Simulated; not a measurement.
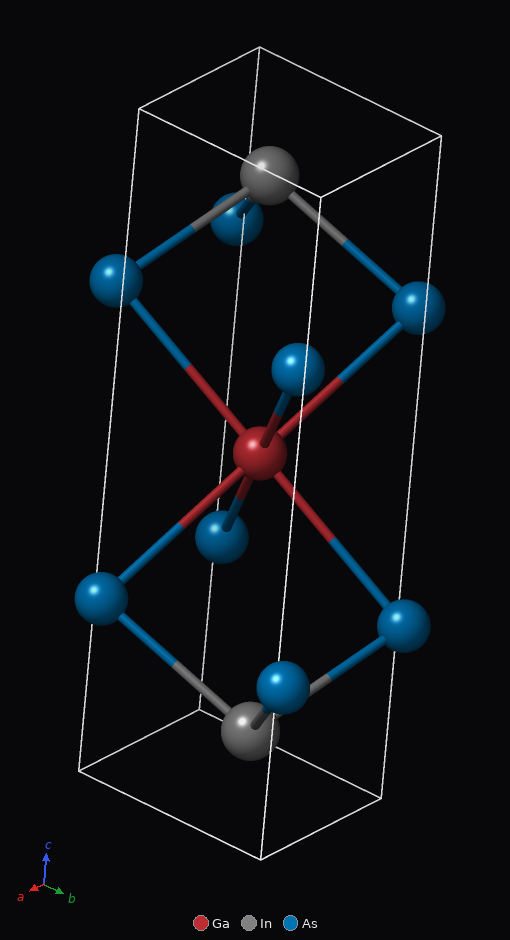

This ball-and-stick model is shown slightly off an axis. The outline marks the simulation cell. Some atoms of the next cells are drawn as well.

```xyz
5
Lattice="1.9994 3.4631 0.0000 -1.9994 3.4631 0.0000 0.0000 -2.3088 8.3524" Properties=species:S:1:pos:R:3 pbc="T T T"
Ga    0.0000    2.3088    4.1762
In    0.0000    4.6175    1.0705
In    0.0000    0.0000    7.2819
As    0.0000    0.0000    2.3496
As    0.0000    4.6175    6.0028
```

Computed with an electronic-structure code, DFT, PAW plane waves, PBE. Settings: a cutoff energy of 420 eV, Brillouin-zone sampling on an 8×8×8 mesh, Gaussian smearing of 0.021 eV, no spin polarisation.

What charge does Bader's analysis assign to each element?

In +0.45 e; Ga +0.49 e; As -0.70 e.

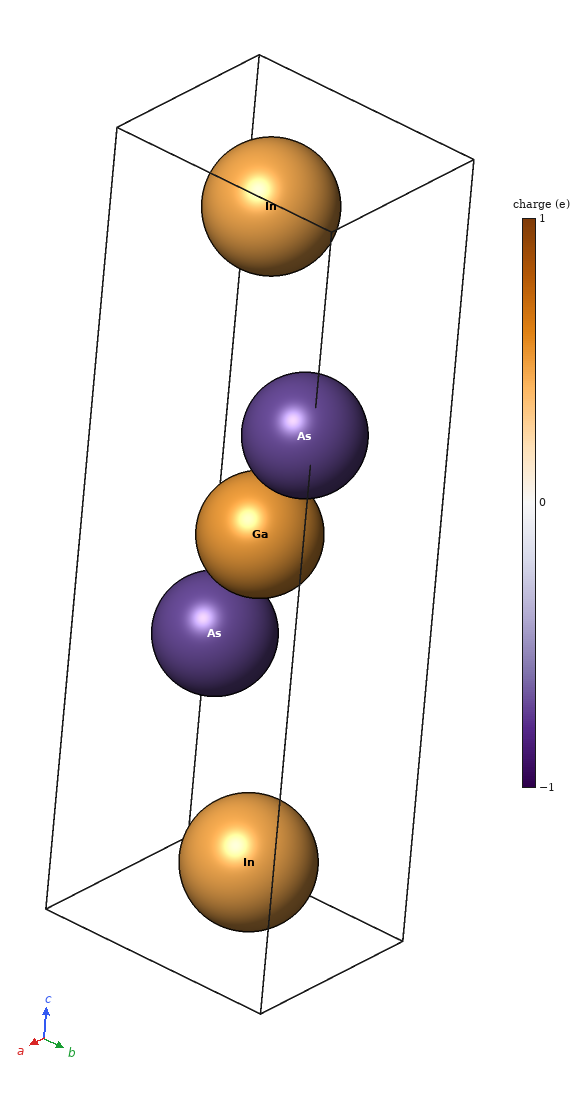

The atoms coloured by those charges.

The picture shows a generated cell, made by putting these elements into a known structure type (the compound may or may not exist in this form); the geometry isn't optimised. It was the input of a calculation with the program.

At this level of theory the cell isn't at rest (force components up to 1.1 eV/Å), so its distances can differ from those at equilibrium, the more so the softer the solid.

Cost: the run behind this (5 atoms in its input) took 49 s of wall time on one thread of Intel Xeon 6975P-C (Granite Rapids), with a peak memory of 0.72 GiB. The command was `dft run input.yaml --threads 1 --pin off --max-ram 2560MiB --backend cpu --events-out ev --progress --plain --runs-dir out`. The host was shared with other jobs. The program was a development build.
